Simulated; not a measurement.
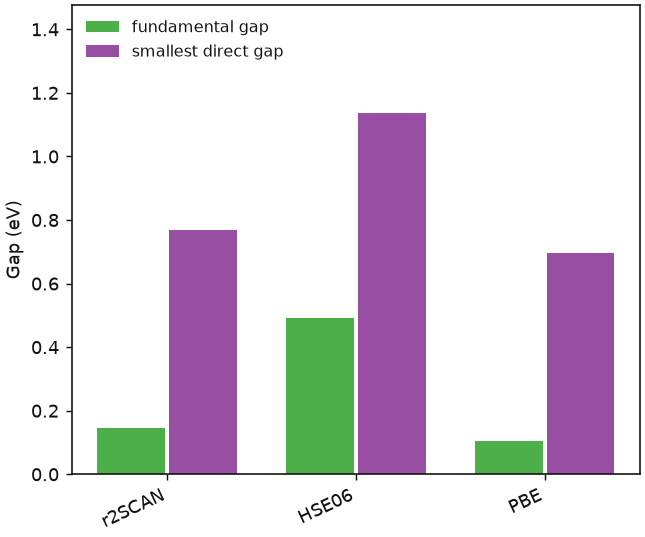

Gaps of SnS, space group I-4m2, 2 atoms in the cell, zincblende type, uniaxial (x) strain +0.3%, at several levels of theory on one cell (plane waves and PAW; edges over the mesh and the special points).

How does the gap depend on the level, and does its kind change?

Answer. In rising order: PBE 0.10 eV, r2SCAN 0.15 eV and HSE06 0.49 eV. It is indirect at every level.

Wall times with 2 atoms in the input: PBE single point, 2.4 s; r2SCAN single point, 6.2 s; HSE06 single point, 52 s. They ran on 4 threads (processor not recorded). This isn't a like-for-like benchmark. The program was a development build.
